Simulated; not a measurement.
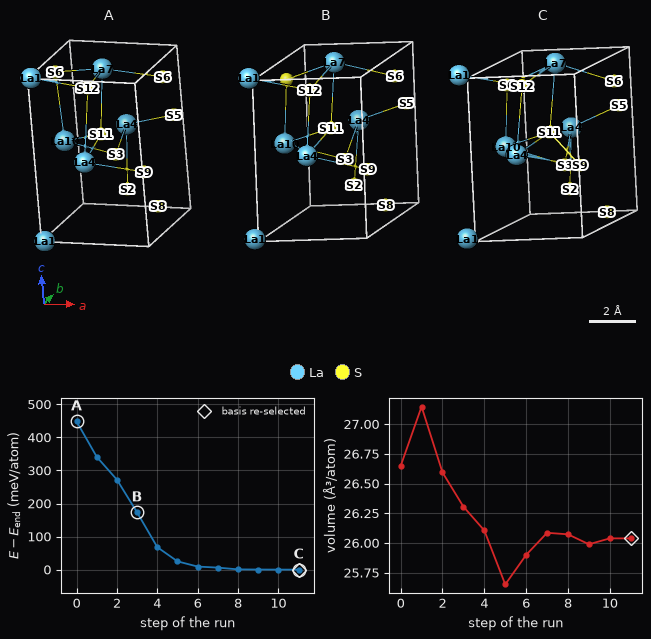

Frames of a relaxation of a crystal of LaS$_{2}$ (built on the fluorite type) (coarse preliminary run), marked on the history of the run. A ball-and-stick model of the cell of the calculation, reduced to other axes, seen slightly off an axis. Lengths and directions refer to the drawn axes.

Case: atoms moved at random (sigma 0.15 Å), then relaxed.

Theory: DFT PBE, scalar-relativistic, plane waves, PAW. Settings: plane-wave cutoff 420 eV; k-point mesh 4 × 4 × 4; occupations gaussian; smearing width 0.05 eV; no spin polarisation; cell and atoms relaxed; force threshold 0.02 eV/Å; at most 80 steps.

Describe the path.

Answer. The atom that moves furthest relative to the cell is S8 (0.63 Å roughly along [2 −1 −1]). By element the largest moves are S 0.63 Å, La 0.59 Å. Cell: a 4.835 → 4.775 Å (−1.2 %), b 8.375 → 8.504 Å (+1.5 %), c 8.375 → 8.674 Å (+3.6 %), α 109.5° → 115.2°, β 90.0° → 85.3°, γ 90.0° → 82.7°. Volume −2.3 %. Near-neighbour distances that change, for instance: S8–S12 3.533 → 2.145 Å, S9–S11 2.956 → 2.145 Å, S3–La7 3.493 → 2.910 Å, La1–S12 2.643 → 3.207 Å. Bond angles that change, for instance: La1–S8–La7 98.2° → 139.7°, La7–S6–La10 94.3° → 123.2°, La1–S12–La7 113.8° → 139.7°. The space group (tolerance 0.01 Å) goes from P1 (No. 1) to C2/m (No. 12). Over 10 accepted moves (11 points after the start) the energy falls by 448 meV per atom. The largest force component goes from 1.9 to 0.012 eV/Å. The pressure goes from 2.90 to 0.00 GPa. At 1 point the geometry stayed and the basis and grid were re-selected for the new cell (energy shift of 0.1 meV per atom at most each time). The run took 13 min on 2 threads of Arm Neoverse V1, on a shared host, peak memory 0.89 GiB. Energy changes below include the shifts from bases selected anew. From step 0 to 3: La1 moves most (0.36 Å), volume −1.3 %, energy −275 meV per atom. From step 3 to 11: S8 moves most (0.35 Å), volume −1.0 %, energy −173 meV per atom.

```csv
step,"E − E(0), meV/atom","largest force component, eV/Å","pressure, GPa","volume, Å³/atom",note
0,0.00,1.9222,2.90,26.648,
1,-107.14,0.3859,-0.69,27.147,
2,-176.29,0.5058,-0.38,26.594,
3,-275.31,1.0029,-0.59,26.306,
4,-380.36,1.1239,-0.90,26.106,
5,-423.28,0.3703,0.49,25.652,
6,-439.04,0.3343,0.06,25.900,
7,-442.17,0.2471,0.07,26.086,
8,-447.52,0.1755,0.00,26.073,
9,-447.97,0.0986,0.08,25.990,
10,-448.19,0.0123,-0.01,26.039,
11,-448.26,0.0124,0.00,26.039,"same geometry, new basis"
```
